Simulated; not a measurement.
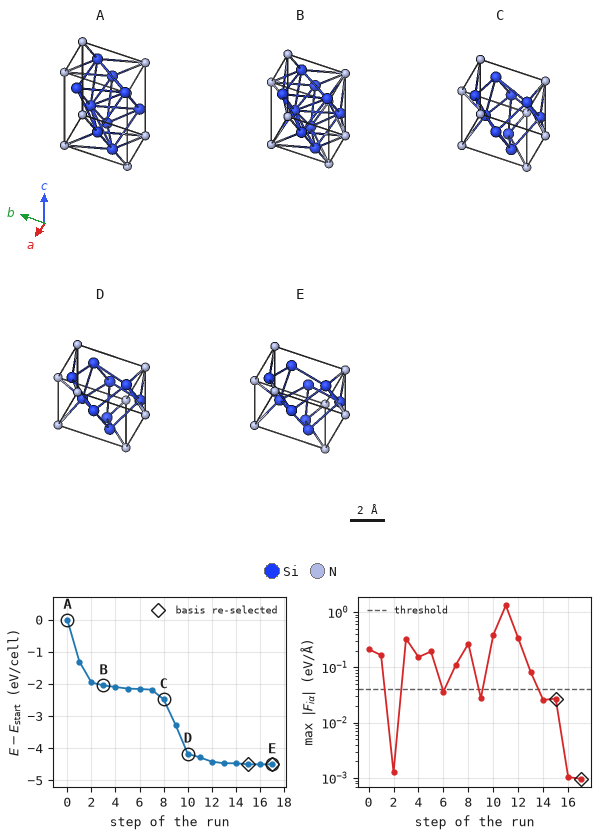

Frames of a relaxation of a crystal of Si5N (a generated structure, set up in P-62m) (coarse preliminary run), marked on the history of the run. The picture is a ball-and-stick view of the cell of the calculation, seen from a free direction.

All numbers below come from DFT PBE, scalar-relativistic, plane waves, PAW. Settings: plane-wave cutoff 420 eV; k-point mesh 6 × 6 × 4; occupations gaussian; smearing width 0.1 eV; no spin polarisation; cell and atoms relaxed; force threshold 0.04 eV/Å; at most 70 steps.

Describe the path.

Answer. The energy falls by 4.499 eV per cell of the calculation in 15 accepted moves (17 points after the start). Largest force component: 0.21 eV/Å at the start, 0.00097 eV/Å at the end. Pressure: −16.77 GPa at the start and 0.02 GPa at the end. At 2 points the geometry stayed and the basis and grid were re-selected for the new cell (energy shift of 32.4 meV per cell of the calculation at most each time). The largest moves relative to the cell, 0.26 Å, are those of Si atoms. N stays in place. The volume changes by −22.6 %, with a = b 5.093 → 5.716 Å (+12.2 %), c 4.709 → 2.893 Å (−38.6 %). Near-neighbour distances that change, for instance: Si–Si 4.709 → 2.893 Å, N–Si 2.872 → 2.147 Å, Si–Si 2.987 → 3.608 Å, Si–Si 2.918 → 2.536 Å. The space group stays P-62m (No. 189). Cost: 95 s on 1 thread of Intel(R) Xeon(R) Processor @ 2.70GHz, with other jobs on the host, peak memory 0.37 GiB. Energy changes below include the shifts from bases selected anew. From step 0 to 3: Si atoms move most (0.04 Å), volume −28.5 %, energy −2.042 eV per cell of the calculation. From step 3 to 8: Si atoms move most (0.17 Å), volume +11.8 %, energy −0.434 eV per cell of the calculation. From step 8 to 10: volume −5.1 %, energy −1.692 eV per cell of the calculation. From step 10 to 17: volume +1.9 %, energy −0.331 eV per cell of the calculation.

```csv
step,"E − E(0), meV/atom","largest force component, eV/Å","pressure, GPa","volume, Å³/atom",note
0,0.00,0.2142,-16.77,17.629,
1,-216.39,0.1660,-12.52,15.363,
2,-324.80,0.0013,-3.91,13.454,
3,-340.30,0.3303,3.16,12.610,
4,-348.34,0.1537,1.65,12.831,
5,-356.61,0.1939,1.95,13.140,
6,-358.66,0.0365,-0.35,13.432,
7,-362.09,0.1118,-0.78,13.622,
8,-412.59,0.2685,-3.93,14.102,
9,-546.06,0.0276,-1.60,13.710,
10,-694.53,0.3892,2.02,13.383,
11,-713.43,1.3203,4.20,13.264,
12,-735.68,0.3348,-3.59,14.046,
13,-743.96,0.0819,0.15,13.585,
14,-744.26,0.0257,-0.21,13.623,
15,-749.65,0.0273,0.18,13.623,"same geometry, new basis"
16,-749.75,0.0010,0.02,13.642,
17,-749.78,0.0010,0.02,13.642,"same geometry, new basis"
```
